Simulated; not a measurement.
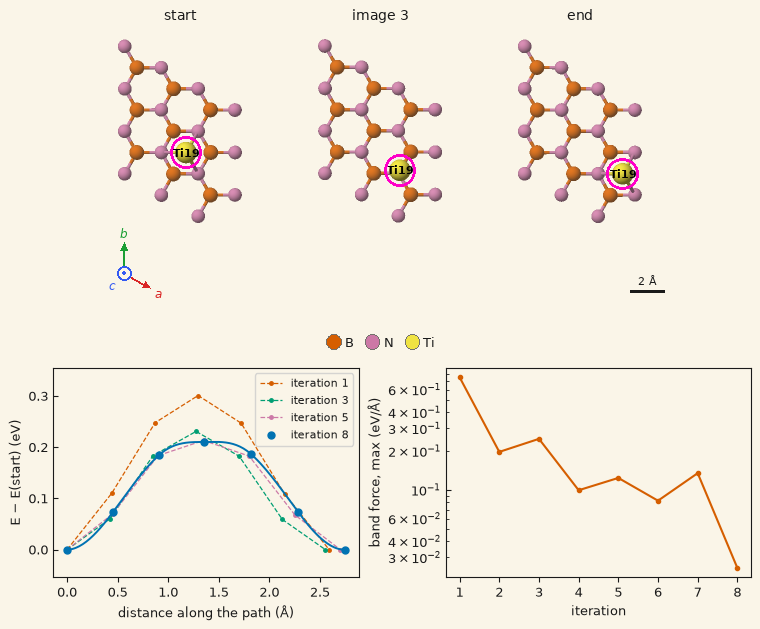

A search for the minimum-energy path of Ti on hBN monolayer (19 atoms in the cell) by the nudged elastic band. Images are numbered from 0 (start) to 6 (end). The plot follows the band through its iterations. A ball-and-stick model of the simulation cell, with the vacuum cut short (origin moved), seen along the c axis. The moving atom is ringed, with any periodic copies. Bonds to atoms that aren't drawn are left out.

Computed with an electronic-structure code, DFT PBE-D3(BJ), scalar-relativistic, plane waves, PAW. Settings: plane-wave cutoff 420 eV; k-point mesh 2 × 2 × 1; Gaussian smearing 0.02 eV; spin collinear; 5 movable images; climbing image; force threshold 0.05 eV/Å; iteration limit 36; starting path by image-dependent pair potential.

How did the profile develop, and is the result final?

Answer. The run is converged, with reservations. The band converged in 8 iterations. The largest component of the band force went from 0.75 to 0.025 eV/Å. The climbing image converged on the top of the path. A check of its curvatures didn't confirm a first-order saddle. The first iteration put the highest image at 0.301 eV. The barrier is about 0.210 eV in both directions, with image 3 at the top; the ends have the same energy.

Limits of the set-up: the periodic images lie only 7.5 Å apart, so the values are limited by the cell's size.

Cost: 17 min on 2 threads of Arm Neoverse V2, on a shared host, peak memory 2 GiB.
